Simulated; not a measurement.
System: S.

Method: a formula put on the sites of a structure type, uncorrected energy per atom over the elements' standard states (H N O F Cl as gases), plane-wave PAW DFT, cell and atoms relaxed at 0 K and 0 GPa, spin start parallel or as listed, metals to 4 meV/atom. Level: PBE, no spin polarisation.

```json
{"setting": "wave cutoff", "value": "420 eV"}
```

The names give the starting types; a cell can relax into another structure.

What does the calculation give for the energy above the element's standard state of each starting structure type? The cases: alpha-boron type; P type; O type; graphite type.

The lowest is O type, at 0.199 eV/atom; the next, alpha-boron type, is 0.141 eV/atom higher.

```
starting structure type  energy above the element's standard state (eV/atom)  volume per atom (Å³)  final space group number
       alpha-boron type                                                0.340                 31.47                       166
                 P type                                                0.471                 25.30                       123
                 O type                                                0.199                 25.50                       139
          graphite type                                                0.794                 27.19                       194
```

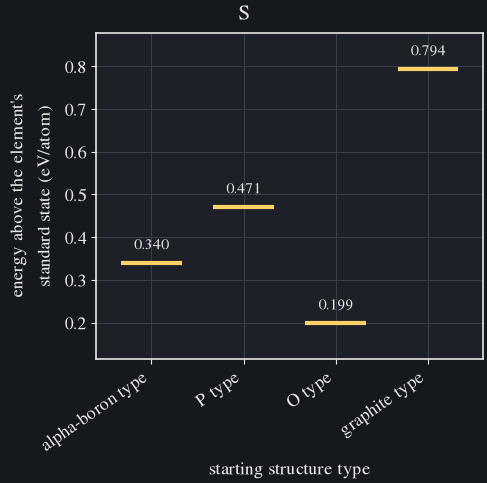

Caveats: metal on an insulator's mesh; narrow smearing for a metal; weakly bound, no dispersion correction.

Cost: 4 timed runs behind this (PBE cell relaxation) took 18 s to 3.2 min of wall time each, on one thread (processor not recorded). The program was a development build.
